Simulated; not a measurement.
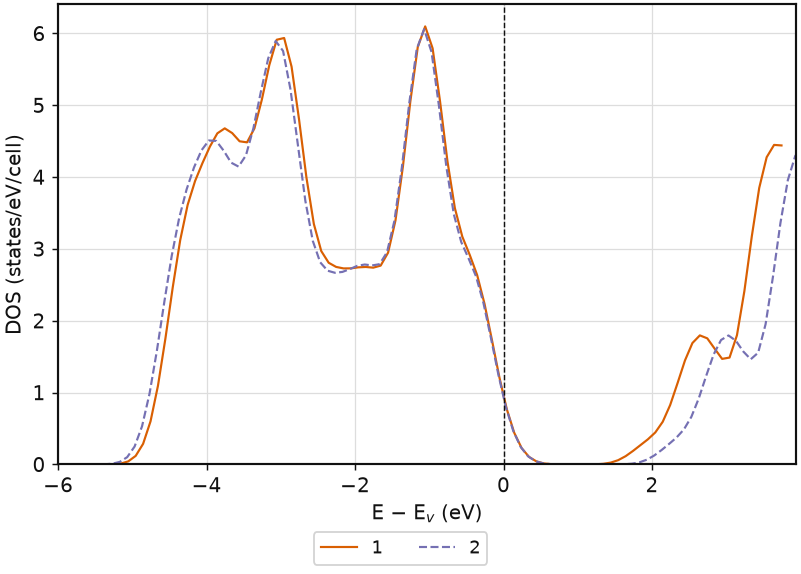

Total densities of states of cubic perovskite-type SrTiO3, space group Pm-3m, 5 atoms in the cell, relaxed with r2SCAN (cubic a = 3.907 Å), by two methods on the same cell. The DOS curves are built from the levels of the k mesh with Gaussians 0.55 eV wide, which also blur the band edges; ripples of that width can come from the mesh. Each is counted from its own valence-band top.

Q: Which curve is which? The methods: PBE, r2SCAN.

A: 1 is PBE; 2 is r2SCAN. PBE gives a gap of 1.88 eV and r2SCAN gives a gap of 2.26 eV.

Settings. PBE: built-in PAW set, no spin polarisation, no spin-orbit coupling, 6×6×6 k mesh, 420 eV cutoff, Fermi-Dirac smearing of 0.02 eV. r2SCAN: built-in PAW set, no spin polarisation, no spin-orbit coupling, 6×6×6 k mesh, 500 eV cutoff, fixed occupations.

Gaps are the smallest over all k points computed. The cell is at 0 GPa in r2SCAN and 4 GPa in PBE. LDA, GGA and most meta-GGA functionals understate gaps. The cell was built by a generator and needn't be a form met in nature. r2SCAN: the PAW data sets were made with another functional.

Wall time of the runs with 5 atoms in the input: PBE band structure, 2.3 s; r2SCAN single point, 3.3 s. They ran on 2 threads of AMD EPYC 7R13 (Zen 3). Each time covers all that its run computed. The hosts were shared with other jobs. The program was a development build.
